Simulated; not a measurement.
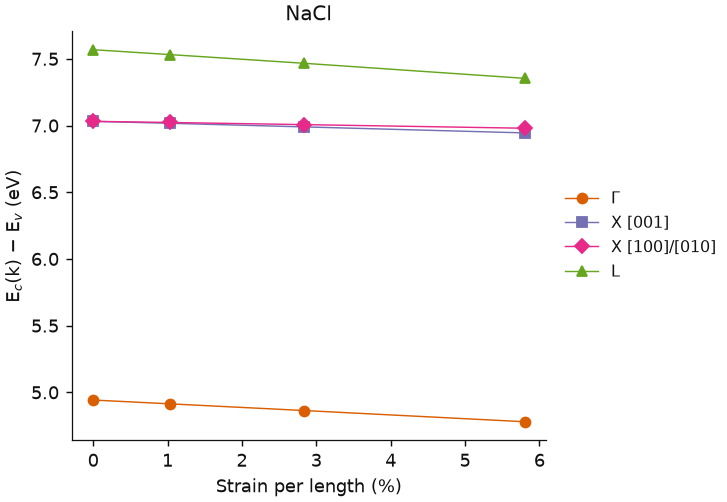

Lowest conduction level at each named k point, counted from the valence-band top at Γ. The names follow the standardised cell of this lattice; in reduced coordinates of the cell that was run, L is (0, 0, 0.5).

System: zincblende NaCl, space group F-43m (No. 216), 2 atoms in the primitive cell, relaxed with r2SCAN; unstrained, cubic a = 6.175 Å. The cell is strained along z with the other two lengths held; symmetry fixes the atoms. Points keep the names and reduced coordinates of the unstrained primitive cell. Level of theory: PBE, built-in PAW set, no spin polarisation, no spin-orbit coupling, 8×8×8 k mesh, 420 eV cutoff, Fermi-Dirac smearing of 0.02 eV.

Q: How does each level move from 0 % to +5.8 %?

A: Γ falls by 0.16 eV, X [001] falls by 0.09 eV, X [100]/[010] falls by 0.05 eV and L falls by 0.22 eV.

Q: Which of these conduction levels is lowest, and does that change?

A: The lowest is the one at Γ, over the whole range, so among these points the gap stays direct.

Q: How fast do the levels move with strain?

A: Straight lines through the points have slopes of −28 at Γ, −15 at X [001], −9 at X [100]/[010] and −37 at L (meV for each 1 % of strain).

The values:
```csv
strain,Γ (eV),X [001] (eV),X [100]/[010] (eV),L (eV)
0 %,4.94,7.03,7.03,7.57
+1.03 %,4.91,7.02,7.02,7.53
+2.83 %,4.86,6.99,7.01,7.47
+5.8 %,4.78,6.94,6.98,7.35
```

The strain splits the threefold valence top at Γ, and levels count from its highest part. LDA, GGA and most meta-GGA functionals understate gaps. The usual form of NaCl is rocksalt.

Run times: 4 timed runs behind this (PBE single point; inputs of 2 atoms) took 0.7 to 5.1 s of wall time each, on 2 to 4 threads (processor not recorded). Launch command of the longest: `dft run input.yaml --threads 4 --pin off --max-ram 3686MiB --backend cpu --events-out ev --progress --plain --runs-dir out`. The program was a development build.
